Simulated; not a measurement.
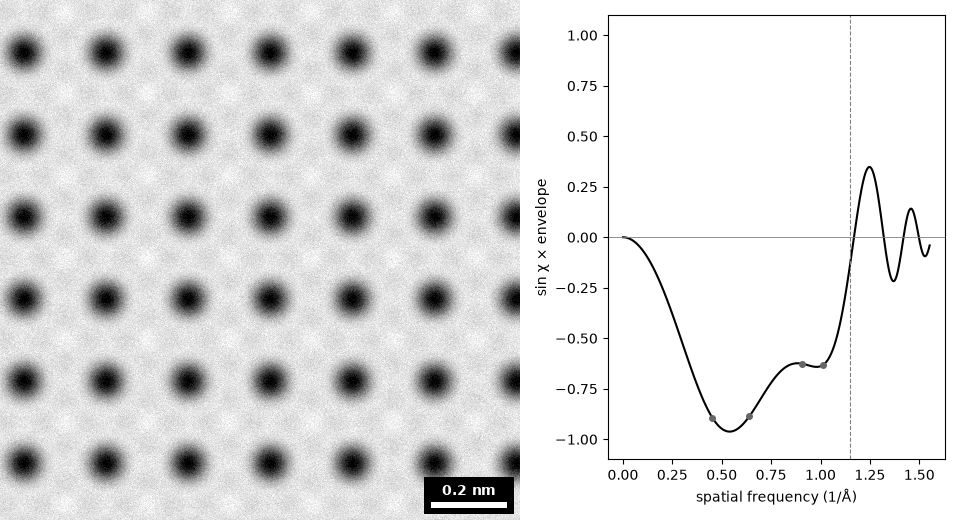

HRTEM-like image of Ga (Fm-3m, No. 225) along [001]. Simulated in the weak-phase-object approximation with neutral-atom potentials: 300 kV, Cs = 40 µm, defocus −106 Å (negative is underfocus), defocus spread 15 Å, aperture 1.15 1/Å. Shot noise was added. Structure used: the input geometry of an electronic-structure calculation (not necessarily at equilibrium); the starting structure was generated, so it need not be a known form of this composition.

The plot gives the contrast transfer function, the aperture (dashed) and the crystal's spatial frequencies that carry visible contrast (dots).

### What point resolution do these settings give, and which lattice spacings pass?

About 0.9 Å (0.66 |Cs|^(1/4) λ^(3/4) with λ = 0.0197 Å). The spacings that carry visible contrast are {200} at 2.21 Å, {220} at 1.56 Å, {400} at 1.11 Å, {420} at 0.99 Å.

### Do the atom columns appear dark or bright, and why?

Dark. With positive Cs and underfocus sin χ is negative over the pass band, so the strongest columns (Ga) come out darker than the background.

The run behind this took 2.4 s of wall time on 2 threads (processor not recorded). The program was a development build.
